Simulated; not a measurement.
System: Ti.

Method: a formula put on the sites of a structure type, uncorrected energy per atom over the elements' standard states (H N O F Cl as gases), plane-wave PAW DFT, cell and atoms relaxed at 0 K and 0 GPa, spin start parallel or as listed, metals to 4 meV/atom. Level: r2SCAN, no spin polarisation.

- wave cutoff: 500 eV

The names give the starting types; a cell can relax into another structure.

What does the calculation give for the energy above the element's standard state of each starting structure type? The cases: black phosphorus type; samarium (9R); iodine type.

The lowest is samarium (9R), at 0.027 eV/atom; the next, iodine type, is 0.044 eV/atom higher.

| starting structure type | energy above the element's standard state (eV/atom) | volume per atom (Å³) | final space group number |
| --- | --- | --- | --- |
| black phosphorus type | 0.169 | 17.40 | 69 |
| samarium (9R) | 0.027 | 17.37 | 166 |
| iodine type | 0.071 | 17.36 | 225 |

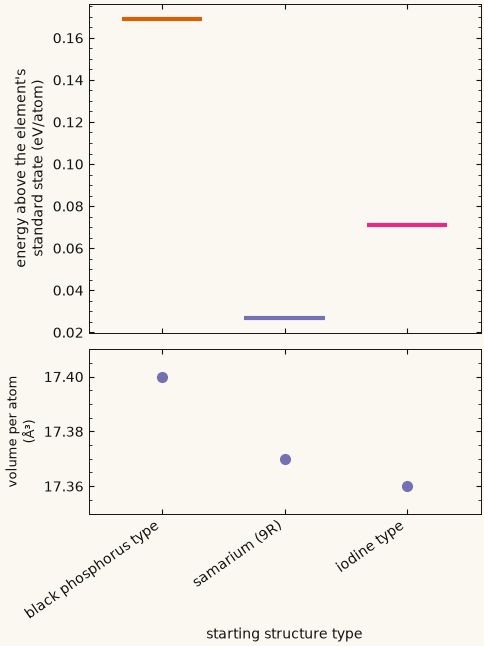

Cost: 3 timed runs behind this (r2SCAN cell relaxation) needed 33 s to 5.1 min of wall time each, on one thread (processor not recorded). The program was a development build.
